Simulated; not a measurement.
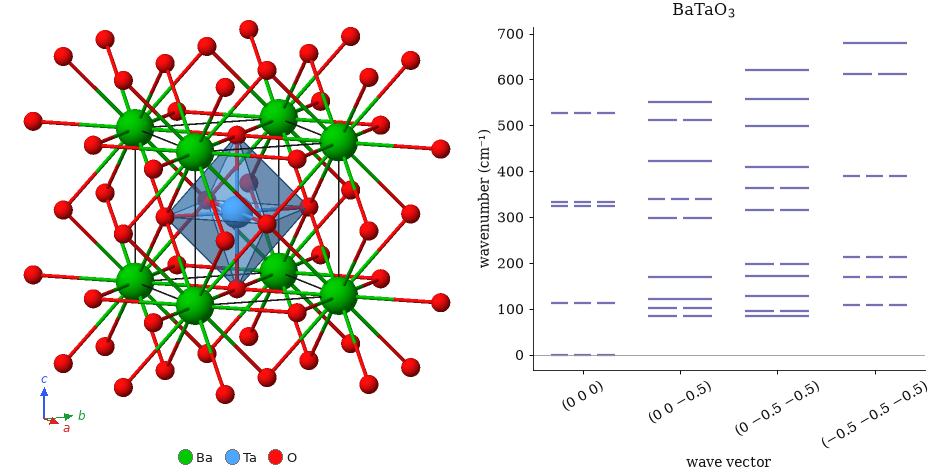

The plot gives the computed phonon frequencies at several wave vectors (in fractions of the reciprocal vectors of the given cell) for BaTaO₃, space group Pm-3m (No. 221) (cell built by us, not taken from a database). Imaginary frequencies are drawn as negative. The cell is drawn beside the plot.

Starting cell:
```
CELL_PARAMETERS angstrom
4.11852 0.00000 0.00000
0.00000 4.11852 0.00000
0.00000 0.00000 4.11852
ATOMIC_POSITIONS crystal
Ba 0.00000 0.00000 0.00000
Ta 0.50000 0.50000 0.50000
O 0.50000 0.00000 0.50000
O 0.50000 0.50000 0.00000
O 0.00000 0.50000 0.50000
```

How it was computed, with an electronic-structure code: harmonic phonon frequencies at the irreducible points of a q mesh with atoms at rest in the given cell, q in fractions of the reciprocal cell vectors, no long-range term at q = 0, imaginary frequencies are negative, the first points where there are many; plane waves with PAW datasets. Level: PBE, no spin polarisation.

wave cutoff 420 eV; k mesh 10×10×10; occupations Fermi–Dirac; smearing width 0.15 eV; pressure 0 GPa; phonon method linear response; q mesh 2×2×2.

What do the frequencies say about stability?

No frequency is imaginary, so the structure is stable to these displacements at the wave vectors computed.

What is the highest frequency?

The highest mode among the wave vectors computed lies at 679.8 cm⁻¹, at (−0.5 −0.5 −0.5).

Keep in mind: levels loosely converged; metal sensitive to the k mesh; no spin polarisation, a magnetic state may lie lower.

Time and hardware: the PBE phonon run behind this took 6.3 min of wall time on one thread of Intel Xeon 6975P-C (Granite Rapids), with a peak memory of 1.4 GiB. Command: `dft run input.yaml --threads 1 --pin off --max-ram 2560MiB --backend cpu --events-out ev --progress --plain --runs-dir out`. The host was shared with other jobs. The program was a development build.
